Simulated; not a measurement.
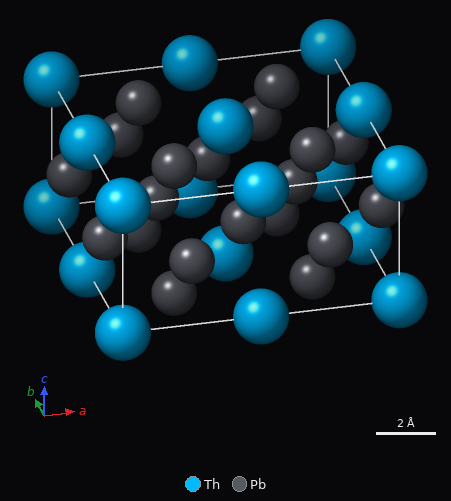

Starting frame of a dynamics run of a 16-atom cell of ThPb3 (built on the AuCu3 type). A spheres-only model of the simulation cell, seen from a free direction.

Theory: DFT PBE, scalar-relativistic, plane waves, PAW.

Input file:
```yaml
crystal:
  lattice:
    - [9.8393165372, 0.0, 0.0]
    - [0.0, 9.8393165372, 0.0]
    - [0.0, 0.0, 4.9196582686]
  atoms:
    - { symbol: Th, position: [0.0, 0.0, 0.0] }
    - { symbol: Pb, position: [0.0, 0.25, 0.5] }
    - { symbol: Pb, position: [0.25, 0.25, 0.0] }
    - { symbol: Pb, position: [0.25, 0.0, 0.5] }
    - { symbol: Th, position: [0.0, 0.5, 0.0] }
    - { symbol: Pb, position: [0.0, 0.75, 0.5] }
    - { symbol: Pb, position: [0.25, 0.75, 0.0] }
    - { symbol: Pb, position: [0.25, 0.5, 0.5] }
    - { symbol: Th, position: [0.5, 0.0, 0.0] }
    - { symbol: Pb, position: [0.5, 0.25, 0.5] }
    - { symbol: Pb, position: [0.75, 0.25, 0.0] }
    - { symbol: Pb, position: [0.75, 0.0, 0.5] }
    - { symbol: Th, position: [0.5, 0.5, 0.0] }
    - { symbol: Pb, position: [0.5, 0.75, 0.5] }
    - { symbol: Pb, position: [0.75, 0.75, 0.0] }
    - { symbol: Pb, position: [0.75, 0.5, 0.5] }
basis:
  ecutwfc: 420
  ecutrho_ratio: 4
kpoints:
  mp_grid: { grid: [2, 2, 3] }
hamiltonian:
  xc: pbe
scf:
  occupations: { method: gaussian, width: 0.05 }
output:
  forces: true
  stress: true
  eigenvalues: true
md:
  timestep: 2.0
  n_steps: 30
  ensemble: nvt_langevin
  temperature: 900
  initial_velocities: maxwell_boltzmann
  seed: 728582
```

Command:
```bash
dft run input.yaml --threads 8 --pin off --max-ram 12288MiB --backend cpu --events-out ev --progress --plain --runs-dir out
```

Question: Predict how the run goes.

Answer: The mean temperature in the second half is 742 K (standard deviation 122 K). The potential energy still changes at the end, so equilibrium isn't shown. The potential energy in the second half lies on average 33.0 meV per atom above the first frame. The mean pressure there is 1.1 GPa. Root-mean-square distances from the starting positions over the second half, with the common drift of all atoms taken out: Pb 0.13 Å, Th 0.13 Å. The run lasts only 60 fs, too short to tell vibration from diffusion.

Along the run (each row but the first and the last is the mean over the interval that it begins):

```tsv
time (fs)	potential energy (meV/atom)	T (K)	p (GPa)
0.0	0.0	844	0.5
6.0	1.3	900	0.5
12.0	3.9	902	0.6
18.0	7.6	936	0.7
24.0	12.5	992	0.8
30.0	18.7	953	0.9
36.0	25.5	791	1.0
42.0	31.7	671	1.1
48.0	38.1	702	1.2
54.0	45.3	656	1.3
60.0	50.3	558	1.4
```

The paths of the atoms, magnified 2 times:

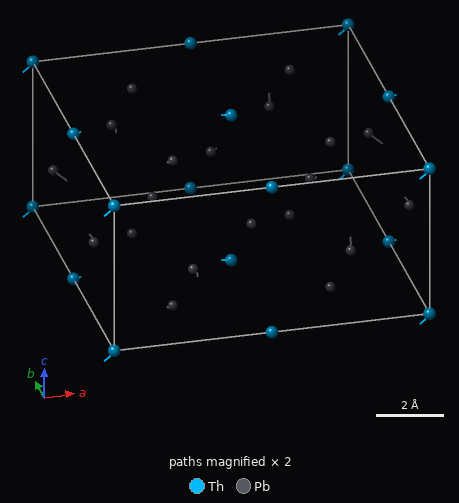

Limits of the set-up: the k-point mesh may be coarse for a cell with partly filled bands.

The run took roughly 30 core-minutes on a shared host.
